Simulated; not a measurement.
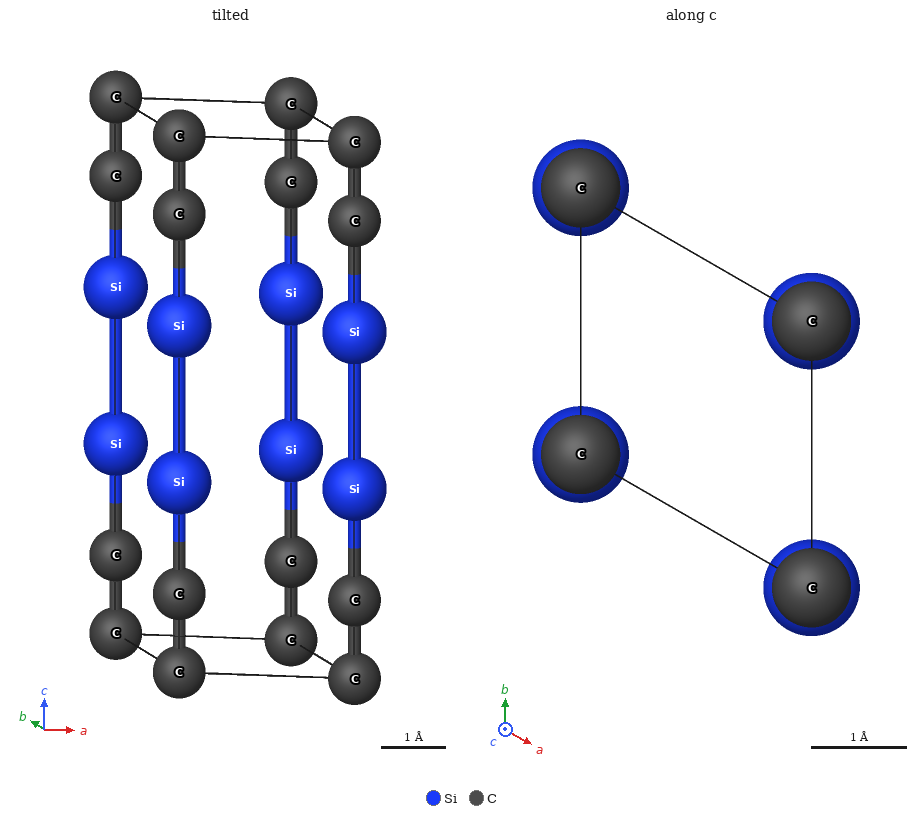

The crystal in a ball-and-stick representation, seen slightly off an axis and along the c axis. Thin lines show the conventional unit cell, with boundary atoms drawn in all their periodic places. Cell: a = 2.81 Å, b = 2.81 Å, c = 8.72 Å, α = 90.00°, β = 90.00°, γ = 120.00°.

The structure was taken from a structure type filled with these elements by a generator (whether the compound takes this form wasn't checked). Earlier steps of the study may have refined or changed the cell and positions. It was the input of a calculation with the program.

### Notes on the structure:

The material is Si2C3. Its lattice is primitive hexagonal, its space group P6/mmm (No. 191). Atoms per cell: 5 (2 Si, 3 C). Within bonding distance, the neighbour counts come to Si 2 and C 2.

Level of theory and settings: unnamed code, DFT PBE, scalar-relativistic, plane waves, PAW, a cutoff energy of 420 eV, k-mesh 18×18×6, Gaussian smearing of 0.1 eV, no spin polarisation.

### Is it conducting or gapped at this level?

No gap: in this calculation bands cross the Fermi level.

### State the Bader charges by element.

Si +0.75 e; C -0.68 to -0.13 e.

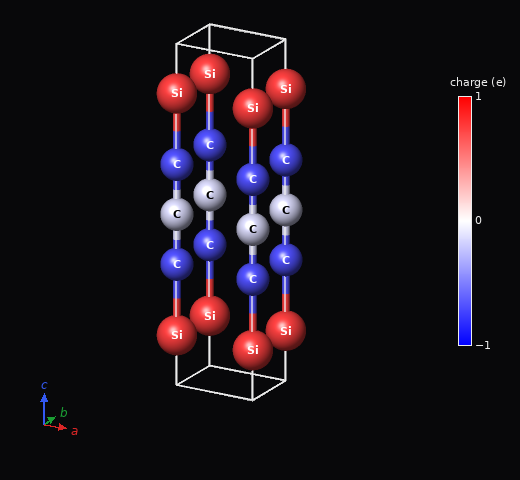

The atoms coloured by those charges. The run's cell of 5 atoms is drawn, so axes and origin can differ from the first picture.

### Does this geometry sit at a stationary point of the energy?

Yes. All forces vanish to within 0.01 eV/Å. The pressure is 0.0 GPa, close to zero.

The PBE single point behind this (5 atoms in its input) took 83 s of wall time on one thread of Intel Xeon at 2.7 GHz, with a peak memory of 0.49 GiB. Command: `dft run input.yaml --threads 1 --pin off --max-ram 2560MiB --backend cpu --events-out ev --progress --plain --runs-dir out`. The host was shared, so the time is rough. The program was a development build.
